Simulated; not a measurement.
# Rh(110) / 3 layers Pd(110) / Rh(110): resistance against film thickness

Wanted: interface resistance and thickness dependence for Rh(110) / 3 layers Pd(110) / Rh(110).

Calculated with an electronic-structure code; plane-wave DFT, PBE, PAW files; ballistic transport by layer matching (Landauer), zero bias; PAW set soft_1.

## Step 1: Starting point

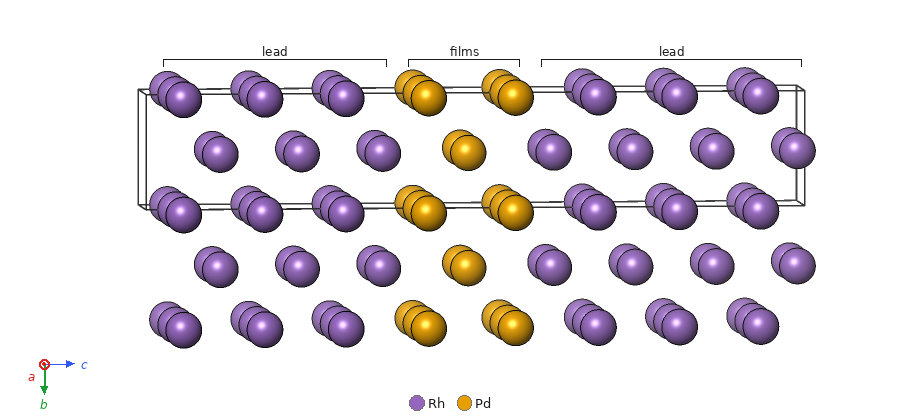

The starting structure, seen from the side, with the c axis across the page (rhodium purple, palladium orange). 2×2×1 cells are drawn. Some periodic images of atoms are drawn too.

The cell holds 16 atoms: 13 Rh and 3 Pd. Cell: a = 2.689 Å, b = 3.803 Å, c = 21.796 Å, α = 90.0°, β = 90.0°, γ = 90.0°. It derives from Rh and Pd. Regions: lead, 13 atoms (13 Rh); films, 3 atoms (3 Pd). The structure is stacked along c, and the current runs across the ab planes.

Structure file:

```cif
data_structure
_symmetry_space_group_name_H-M 'P 1'
_symmetry_Int_Tables_number 1
_cell_length_a 2.6892
_cell_length_b 3.8031
_cell_length_c 21.7958
_cell_angle_alpha 90.000
_cell_angle_beta 90.000
_cell_angle_gamma 90.000
_cell_volume 222.91
loop_
_atom_site_label
_atom_site_type_symbol
_atom_site_fract_x
_atom_site_fract_y
_atom_site_fract_z
_atom_site_occupancy
Rh1 Rh 0.00000 0.00000 0.03085 1
Rh2 Rh 0.50000 0.50000 0.09254 1
Rh3 Rh 0.00000 0.00000 0.15423 1
Rh4 Rh 0.50000 0.50000 0.21592 1
Rh5 Rh 0.00000 0.00000 0.27761 1
Rh6 Rh 0.50000 0.50000 0.33930 1
Pd7 Pd 0.00000 0.00000 0.40315 1
Pd8 Pd 0.50000 0.50000 0.46915 1
Pd9 Pd 0.00000 0.00000 0.53516 1
Rh10 Rh 0.50000 0.50000 0.59901 1
Rh11 Rh 0.00000 0.00000 0.66070 1
Rh12 Rh 0.50000 0.50000 0.72239 1
Rh13 Rh 0.00000 0.00000 0.78408 1
Rh14 Rh 0.50000 0.50000 0.84577 1
Rh15 Rh 0.00000 0.00000 0.90746 1
Rh16 Rh 0.50000 0.50000 0.96915 1
```

## Step 2: With 3 layers

The film is laid into the lead at the lead's in-plane lattice, and the cell closes on the lead's own image. The mesh across the current, 28×20, is finer than the density's, because channels open and close sharply across the zone. Energies from -1 to 1 eV in steps of 0.036 eV cover the slope of the Fermi function at 300 K, so the program can form a conductance.

The input, input.yaml:

```yaml
crystal:
  lattice:
    - [2.6891977995, 0.0, 0.0]
    - [0.0, 3.8031, 0.0]
    - [0.0, 0.0, 21.7957971363]
  atoms:
    - { symbol: Rh, position: [0.0, 0.0, 0.030845371] }
    - { symbol: Rh, position: [0.5, 0.5, 0.0925361131] }
    - { symbol: Rh, position: [0.0, 0.0, 0.1542268552] }
    - { symbol: Rh, position: [0.5, 0.5, 0.2159175973] }
    - { symbol: Rh, position: [0.0, 0.0, 0.2776083394] }
    - { symbol: Rh, position: [0.5, 0.5, 0.3392990815] }
    - { symbol: Pd, position: [0.0, 0.0, 0.4031478447] }
    - { symbol: Pd, position: [0.5, 0.5, 0.469154629] }
    - { symbol: Pd, position: [0.0, 0.0, 0.5351614132] }
    - { symbol: Rh, position: [0.5, 0.5, 0.5990101764] }
    - { symbol: Rh, position: [0.0, 0.0, 0.6607009185] }
    - { symbol: Rh, position: [0.5, 0.5, 0.7223916606] }
    - { symbol: Rh, position: [0.0, 0.0, 0.7840824027] }
    - { symbol: Rh, position: [0.5, 0.5, 0.8457731448] }
    - { symbol: Rh, position: [0.0, 0.0, 0.9074638869] }
    - { symbol: Rh, position: [0.5, 0.5, 0.969154629] }
kpoints:
  mp_grid: { grid: [14, 10, 2] }
hamiltonian:
  xc: pbe
  pseudopotentials: { kind: paw, paw: { folder: soft_1 } }
scf:
  occupations: { method: fermi_dirac, width: 0.1 }
output:
  transmission: { leads: [[0, 1]], kmesh: [28, 20], e_range: [-1.0, 1.0], de: 0.036 }
  write_potential: true
  write_density: true
  volumetric_format: npy
  elf: true
```

The run is started by

```console
$ dft run input.yaml --threads 4 --pin off --max-ram 8192MiB --backend cpu --events-out ev --progress --plain --runs-dir out
```

Numbers of over 12 decimals in the logs are rounded to 6 here.

The log of the run:

```text
Engine: dft, x86_64-unknown-linux-gnu
Pseudopotentials: kind: paw
Pseudopotential: Rh, paw, valence charge 17, recommended cutoff 420 eV (normal), soft_1/Rh.paw
Pseudopotential: Pd, paw, valence charge 18, recommended cutoff 420 eV (normal), soft_1/Pd.paw
Functional definition: PBE
  parameter kappa = 0.804
  parameter beta = 0.066725
  exchange = pbe_x(kappa = kappa, mu = beta*pi^2/3)
  correlation = pbe_c(beta = beta)
Crystal: 16 atoms, lattice volume = 222.912 Å³
Basis set: ecut = 420 eV, 4389 PW (Γ)
Bands: 165, of which v1, the nominal top of the filled ones, is band 138 counted from 1 (137 counted from 0)
Symmetry: 8 space group operations
Space group: Pmmm (ITA 47), of the structure as read, at distance tolerance 6.1e-5 Å
k-points: 96 of 280
Non-local potential: Rh, projectors of the file, l = 0: 3, l = 1: 2, l = 2: 2, l = 3: 1
Non-local potential: Pd, projectors of the file, l = 0: 2, l = 1: 2, l = 2: 2, l = 3: 1
PAW form: soft (Blöchl's): semilocal exchange-correlation on the pseudo side does not see the compensation charge
PAW one-centre angular grid: Rh, 590 points (default); XC on 64 Gauss nodes
PAW one-centre angular grid: Pd, 590 points (default); XC on 64 Gauss nodes
Initial density: superposition of atomic densities (chi_scale 0.1, normalization cell, long waves of neutral atoms (reshape's long-wave potential 2.35 eV rms, cloud 2.81 Å wide))
Initial wavefunctions: pseudopotential atomic-orbital guess
Functional: x = pbe(κ = 0.804, μ = 0.219515), c = pbe(β = 0.066725)
SCF iter   1: F=—  HF=-104176.572503 eV  |F-HF|=—  |Δ(HF+E_count)|=         —  Δρ=2.37e-1  dr2=1.82e3  ethr=3.10e-3  ⟨swp⟩=5.2  Hψ=48771  notcnv=0  defer=186
preconditioner: auto → Kerker (q_TF=auto, 2.825 Å⁻¹)  [metal: Δε(μ)=0.002 eV  Ē_g=6.892 eV  σ=0.100 eV  W_gap=0.01  n_scr=70 (ndim 8)  ℏωp=30.2 eV  f_vac=0.000  D(μ)=24.52/eV (n_scr^D=328)]
SCF iter   2: F=—  HF=-104162.126984 eV  |F-HF|=—  |Δ(HF+E_count)|=    1.44e1  Δρ=1.17e-1  dr2=5.77e2  ethr=3.10e-3  ⟨swp⟩=2.0  Hψ=32951  notcnv=0  defer=570
SCF iter   3: F=—  HF=-104157.273910 eV  |F-HF|=—  |Δ(HF+E_count)|=    4.85e0  Δρ=1.90e-2  dr2=1.06e1  ethr=3.10e-3  ⟨swp⟩=2.5  Hψ=25431  notcnv=0  defer=578
SCF iter   4: F=—  HF=-104156.990425 eV  |F-HF|=—  |Δ(HF+E_count)|=   2.83e-1  Δρ=1.38e-2  dr2=9.56e0  ethr=3.10e-3  ⟨swp⟩=2.0  Hψ=18913  notcnv=0  defer=618
SCF iter   5: F=—  HF=-104156.920886 eV  |F-HF|=—  |Δ(HF+E_count)|=   6.95e-2  Δρ=2.94e-3  dr2=3.17e-1  ethr=3.10e-3  ⟨swp⟩=1.0  Hψ=15363  notcnv=0  defer=618
SCF iter   6: F=—  HF=-104156.913502 eV  |F-HF|=—  |Δ(HF+E_count)|=   7.38e-3  Δρ=7.93e-4  dr2=2.78e-3  ethr=1.15e-4  ⟨swp⟩=1.0  Hψ=15579  notcnv=0  defer=633
SCF iter   7: F=—  HF=-104156.913358 eV  |F-HF|=—  |Δ(HF+E_count)|=   1.45e-4  Δρ=2.37e-4  dr2=3.16e-4  ethr=1.01e-6  ⟨swp⟩=2.0  Hψ=20481  notcnv=0  defer=633
SCF iter   8: F=—  HF=-104156.913353 eV  |F-HF|=—  |Δ(HF+E_count)|=   4.17e-6  Δρ=8.51e-5  dr2=3.88e-5  ethr=1.15e-7  ⟨swp⟩=1.3  Hψ=15374  notcnv=0  defer=633
SCF iter   9: F=—  HF=-104156.912815 eV  |F-HF|=—  |Δ(HF+E_count)|=   5.38e-4  Δρ=3.18e-5  dr2=1.11e-5  ethr=1.41e-8  ⟨swp⟩=1.8  Hψ=17030  notcnv=0  defer=633
SCF iter  10: F=—  HF=-104156.912815 eV  |F-HF|=—  |Δ(HF+E_count)|=   1.19e-7  Δρ=1.29e-5  dr2=2.19e-6  ethr=4.04e-9  ⟨swp⟩=1.0  Hψ=15193  notcnv=0  defer=633
SCF iter  11: F=—  HF=-104156.912815 eV  |F-HF|=—  |Δ(HF+E_count)|=   4.30e-8  Δρ=2.55e-6  dr2=1.05e-7  ethr=7.98e-10  ⟨swp⟩=1.0  Hψ=15193  notcnv=0  defer=633
SCF iter  12: F=-104156.912815 eV  HF=-104156.912815 eV  |F-HF|=2.79e-9  |Δ(HF+E_count)|=   1.51e-9  Δρ=5.42e-7  dr2=3.01e-9  ethr=3.64e-11  ⟨swp⟩=9.2  Hψ=39628  notcnv=0
SCF 1 converged in 12 iterations: F = -104156.912815 eV  dr2 = 3.01e-9
  greatest PAW one-centre occupation: 1.000 electrons in one spin orbital (limit 2), on the Rh atom at site 13 (counted from 0), in its partial waves of l = 0
transmission: 712 of 7095 steps passed
transmission: 1419 of 7095 steps passed
[...]
transmission: 7095 of 7095 steps passed
SCF converged after 12 iterations
Free energy (F): -104156.912815 eV
Harris-Foulkes:  -104156.912815 eV  (|F-HF|=2.79e-9)
Internal energy: -104156.163331 eV  (E = F + TS)
E sigma→0 (E₀):  -104156.538073 eV
Entropy (-TS):   -0.749484 eV (-46.843 meV/atom)
Fermi energy:    21.897092 eV
--- Per-component energies (eV) ---
  E_band       = -1520.529943
  E_kinetic    = 8334.483849
  E_local      = -24630.510191  (includes V_loc(G=0)·N_el)
  E_nonlocal   = 4987.526931
  E_hartree    = 9322.387758
  E_xc         = -3041.858791
  E_vxc        = -3821.664347  (∫ρ·V_xc dr)
  E_paw        = -58275.058087  (= ΣΔE_a)
  E_vpaw       = -5035.144231  (= ΣTr[D̂ρ^β])
  E_aug_tail   = 0.001878  (compensation charges beyond the density's cutoff)
  E_ewald      = -40853.136677
  E_smearing   = -0.749484  (= −TS)
  E_closure    = -0.000000  (closes the sum)
  Σ components = -104156.912815   (vs F -104156.912815, Δ=0.00e0)
--- Band table (eV; the first three rows and the last of 96) ---
  k-point 0: bands = [... 134 lower, 21.2650, 21.3121, 21.3634, 21.4219, 21.5068, 21.5754, 21.8497, 21.9990, ... 23 higher]
  k-point 1: bands = [... 134 lower, 21.0900, 21.1452, 21.4649, 21.6872, 21.6978, 21.7928, 21.8084, 21.8980, ... 23 higher]
  k-point 2: bands = [... 134 lower, 21.1926, 21.2015, 21.2519, 21.3944, 21.5897, 21.6591, 21.7686, 21.9006, ... 23 higher]
  k-point 95: bands = [... 134 lower, 22.3298, 22.3899, 22.4059, 22.4429, 22.4544, 22.4718, 22.5360, 22.6696, ... 23 higher]
--- Transmission ---
  basis      : 89 plane waves across, 43 finite elements along
  points     : 165, standing for a mesh of 28 x 20
  filling    : by the input's occupations and mesh, since the crystals that have channels conduct as metals do. If one of these is a semiconductor, that mesh has misplaced its level
  energies   : 56 from -1.000000 to 0.980000 eV about the Fermi level, 0.036000 eV apart; the leads are filled to 0.000000 eV, and channels, transmission and decay are at 0.008000 eV
  crystal 0  : Rh2, at the sites [0, 1], period 2.6892 Å, over 17.48 Å; its Hamiltonian steps by up to 4.1 meV
    offset         : up to 0.0000 Å between an atom of the period and one for which it stands
    filled         : 9.4 meV under the level at which it is neutral
    channels       : 3.053571e0 a spin
    conductance    : 2.3030e15 S/m² at 300 K; may be off by some 0.0 % by where its bands' edges are placed, 3.4 % from the k-mesh, 0.3 % from the distance to neutral
    slowest decay  : 0.0238 /Å at (0.3929, 0.3500)
  junction   : crystal 0 to crystal 0, -0.00 to 19.11 Å
    transmission   : 1.647695e0 a spin
    conductance    : 1.2560e15 S/m² at 300 K (1.2447e15 on every other point, 1.2519e15 on every other energy)
    error estimate : 0.3 % from the energy spacing and 0.3 % from band edges of the leads and from resonances (wavevectors taken as independent; lower de), 2.9 % from the k-mesh, 1.6 % from the steps of its leads' Hamiltonians or their offsets (lay more layers), 0.1 % from the distance to neutral
    resistance     : 3.6200e-4 Ω µm² beyond half of each lead's own
```

Elapsed: 9.6 min, on 4 threads of AMD EPYC 7B13 (Zen 3), shared host; peak memory 2.6 GiB; 35 min of CPU time.

Reading the cycles: dr2 is the Hartree energy of the density residual (eV), the measure of convergence; HF is the Harris–Foulkes estimate of the energy, which meets the free energy F at convergence.

Numbers from this step:

```
free energy                                                                : -104156.9128 eV
energy at zero smearing                                                    : -104156.5381 eV
Fermi energy                                                               : 21.90 eV
cell area                                                                  : 10.23 Å²
step of the lead's potential                                               : 4.1 meV
ballistic conductance of the lead                                          : 2.30e15 S/m²
estimated errors of the lead's conductance                                 : 0, 3.4, 0.3 % (band edges, k-mesh, distance from neutral)
lead conductance per cell                                                  : 3.040 G₀
conductance of the junction                                                : 1.26e15 S/m²
junction conductance per cell                                              : 1.658 G₀
estimated errors of the junction's conductance                             : 0.3, 0.3, 2.9, 1.6, 0.1 % (energy step, band edges, k-mesh, leads' steps, distance from neutral)
area resistance that the stack adds (contact term taken off, spin by spin) : 0.3620 fΩ m²
```

Per spin. Table of transmission, zone mean by energy, zero at the Fermi level:

```
energy (eV)  transmission, zone mean
     -1.000                     2.10
     -0.784                     2.07
     -0.604                     1.95
     -0.388                     1.87
     -0.208                     1.71
      0.008                     1.65
      0.188                     1.63
      0.404                     1.34
      0.584                     1.14
      0.800                     1.02
```

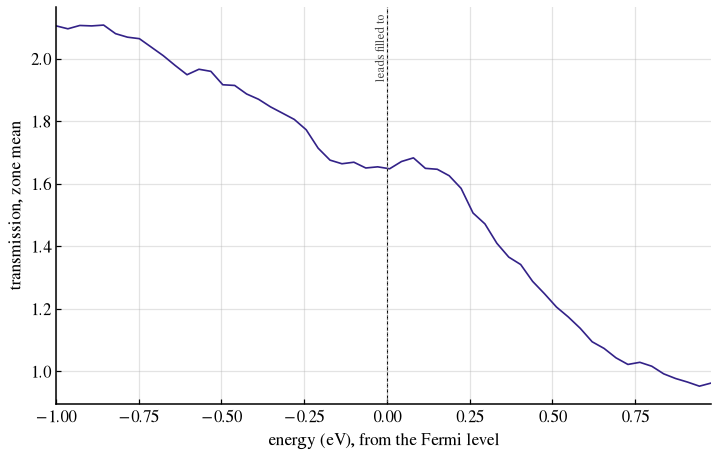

Transmission, zone mean against energy.

Per spin. Table of open channels, zone mean, lead by energy, zero at the Fermi level:

```
energy (eV)  open channels, zone mean, lead
     -1.000                            3.01
     -0.784                            2.89
     -0.604                            2.83
     -0.388                            2.86
     -0.208                            2.91
      0.008                            3.05
      0.188                            3.24
      0.404                            3.42
      0.584                            2.67
      0.800                            1.70
```

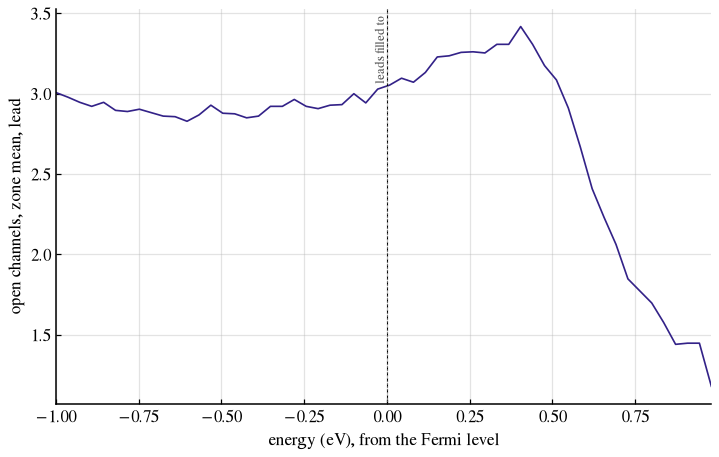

Open channels, zone mean, lead, plotted against energy.

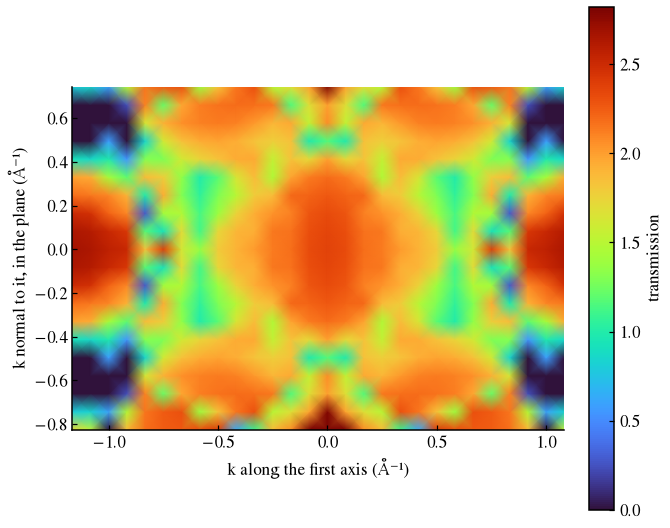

Transmission over k1 and k2. At 0.0080 eV from the Fermi level.

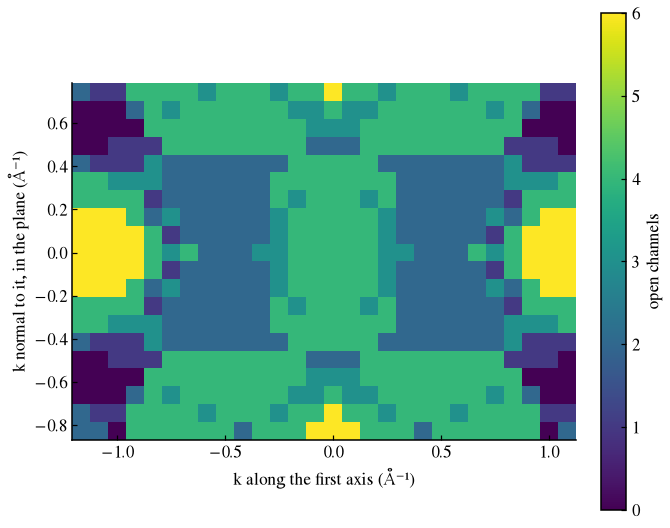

Open channels over k1 and k2. At 0.0080 eV from the Fermi level.

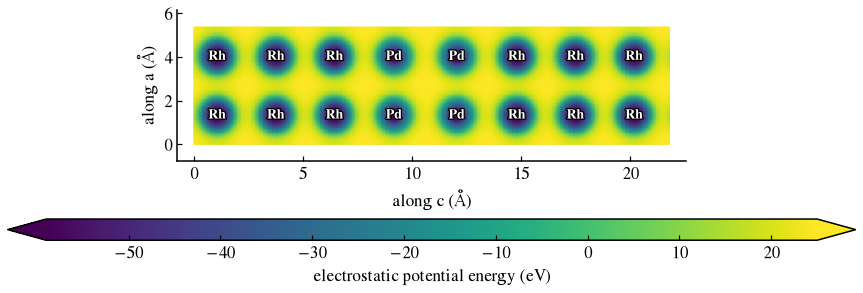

Electrostatic potential energy in the ca plane at fractional y = 0.000, with atoms of Rh and Pd within 0.2 Å of it. With pseudopotentials it is smooth inside the atoms' cores, unlike the true potential. The map starts off the cell's origin, so that atoms lie inside it.

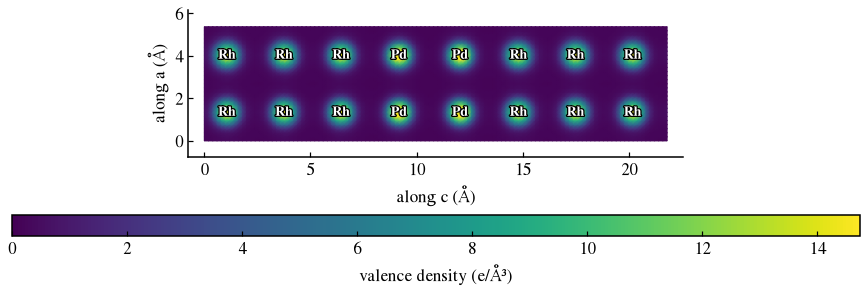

Valence density in the ca plane at fractional y = 0.000, with atoms of Rh and Pd within 0.2 Å of it. It is the smooth field of the valence electrons, not physical close to the nuclei. The map starts off the cell's origin, so that atoms lie inside it.

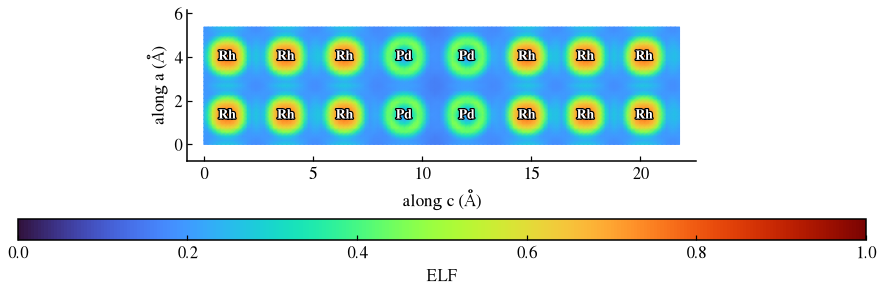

ELF in the ca plane at fractional y = 0.000, with atoms of Rh and Pd within 0.2 Å of it. It is the smooth field of the valence electrons, not physical close to the nuclei. The map starts off the cell's origin, so that atoms lie inside it.

The lead's potential steps by 4.1 meV from period to period, small in itself. The program estimates the junction's conductance to 2.9 % from the k-mesh, 0.1 % from the leads' distance from neutral and 1.6 % from their steps.

By hand: 1/G − 1/G_lead = 1/1.256 − 1/2.303 = 0.362 fΩ m² with G in 10¹⁵ S/m².

## Step 3: With 5 layers, k-mesh 14×10×1, film layers 5

The stack now holds 5 film layers; the k-mesh follows the cell, and the energies span -0.27 to 0.27 eV.

System of this step: Rh(110) / 5 layers Pd(110) / Rh(110). The cell holds 18 atoms: 13 Rh and 5 Pd. Cell: a = 2.689 Å, b = 3.803 Å, c = 24.673 Å, α = 90.0°, β = 90.0°, γ = 90.0°. It derives from Rh and Pd. Regions: lead, 13 atoms (13 Rh); films, 5 atoms (5 Pd). The structure is stacked along c, and the current runs across the ab planes.

The input, input.yaml:

```yaml
crystal:
  lattice:
    - [2.6891977995, 0.0, 0.0]
    - [0.0, 3.8031, 0.0]
    - [0.0, 0.0, 24.6731380959]
  atoms:
    - { symbol: Rh, position: [0.0, 0.0, 0.0272482344] }
    - { symbol: Rh, position: [0.5, 0.5, 0.0817447032] }
    - { symbol: Rh, position: [0.0, 0.0, 0.1362411719] }
    - { symbol: Rh, position: [0.5, 0.5, 0.1907376407] }
    - { symbol: Rh, position: [0.0, 0.0, 0.2452341095] }
    - { symbol: Rh, position: [0.5, 0.5, 0.2997305782] }
    - { symbol: Pd, position: [0.0, 0.0, 0.3561334032] }
    - { symbol: Pd, position: [0.5, 0.5, 0.4144425844] }
    - { symbol: Pd, position: [0.0, 0.0, 0.4727517656] }
    - { symbol: Pd, position: [0.5, 0.5, 0.5310609468] }
    - { symbol: Pd, position: [0.0, 0.0, 0.589370128] }
    - { symbol: Rh, position: [0.5, 0.5, 0.645772953] }
    - { symbol: Rh, position: [0.0, 0.0, 0.7002694218] }
    - { symbol: Rh, position: [0.5, 0.5, 0.7547658905] }
    - { symbol: Rh, position: [0.0, 0.0, 0.8092623593] }
    - { symbol: Rh, position: [0.5, 0.5, 0.8637588281] }
    - { symbol: Rh, position: [0.0, 0.0, 0.9182552968] }
    - { symbol: Rh, position: [0.5, 0.5, 0.9727517656] }
kpoints:
  mp_grid: { grid: [14, 10, 1] }
hamiltonian:
  xc: pbe
  pseudopotentials: { kind: paw, paw: { folder: soft_1 } }
scf:
  occupations: { method: fermi_dirac, width: 0.1 }
output:
  transmission:
    leads: [[0, 1]]
    kmesh: [28, 20]
    e_range: [-0.27, 0.27]
    de: 0.036
  write_potential: true
  write_density: true
  volumetric_format: npy
```

The log of the run:

```text
[...]
Crystal: 18 atoms, lattice volume = 252.339 Å³
Basis set: ecut = 420 eV, 4967 PW (Γ)
Bands: 187, of which v1, the nominal top of the filled ones, is band 156 counted from 1 (155 counted from 0)
Symmetry: 8 space group operations
[...]
k-points: 48 of 140
[...]
--- Transmission ---
  basis      : 89 plane waves across, 48 finite elements along
  points     : 165, standing for a mesh of 28 x 20
[...]
filled         : 15.8 meV under the level at which it is neutral
    channels       : 3.089286e0 a spin
[...]
slowest decay  : 0.0220 /Å at (0.3929, 0.3500)
  junction   : crystal 0 to crystal 0, 0.00 to 21.98 Å
    transmission   : 1.346154e0 a spin
[...]
resistance     : 5.3014e-4 Ω µm² beyond half of each lead's own
[key lines of the parts left out:]
SCF converged after 11 iterations
Free energy (F): -118102.714273 eV
Fermi energy:    21.638183 eV
```

It took 4.7 min on 4 threads; peak memory 2.2 GiB.

Numbers from this step:

- free energy: -118102.7143 eV
- energy at zero smearing: -118102.2683 eV
- Fermi energy: 21.64 eV
- step of the lead's potential: 4.7 meV
- estimated errors of the lead's conductance: 0, 3.4, 0.5 % (band edges, k-mesh, distance from neutral)
- lead conductance per cell: 3.033 G₀
- conductance of the junction: 1.04e15 S/m²
- junction conductance per cell: 1.367 G₀
- estimated errors of the junction's conductance: 0.2, 0.7, 3.5, 2.9, 1.3 % (energy step, band edges, k-mesh, leads' steps, distance from neutral)
- area resistance that the stack adds (contact term taken off, spin by spin): 0.5301 fΩ m²

Per spin. Table of transmission, zone mean by energy, zero at the Fermi level:

```
energy (eV)  transmission, zone mean
     -0.270                     1.72
     -0.234                     1.67
     -0.198                     1.64
     -0.162                     1.59
     -0.126                     1.52
     -0.090                     1.49
     -0.054                     1.43
     -0.018                     1.38
      0.018                     1.35
      0.054                     1.30
      0.090                     1.28
      0.126                     1.26
      0.162                     1.24
      0.198                     1.21
      0.234                     1.16
      0.270                     1.11
```

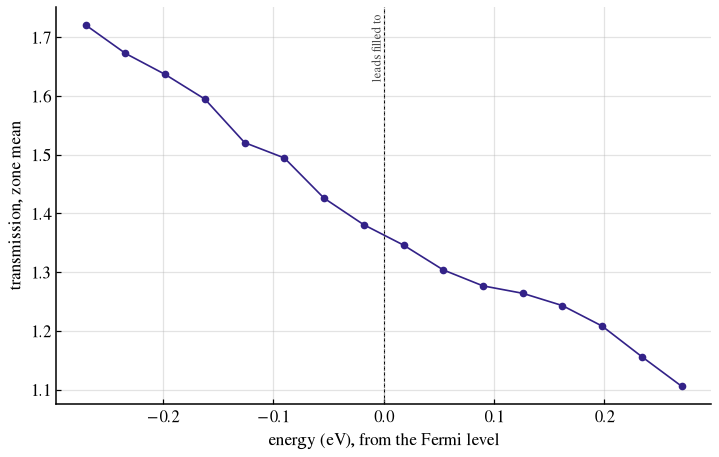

Transmission, zone mean against energy.

The conductance of the junction is 1.0e15 S/m², 18 % under the 1.3e15 S/m² of the last finished run.

[end of part 1 of 3]

[Logs are printed without paths, hosts, clocks, repeated set-up lines and the standing remarks that a program may print on its own settings, such as how far it seeks lower states.]

[Hosts, paths, dates, database ids (printed as entryN), source tags and the programs' standing remarks are cut or masked in the printed files.]
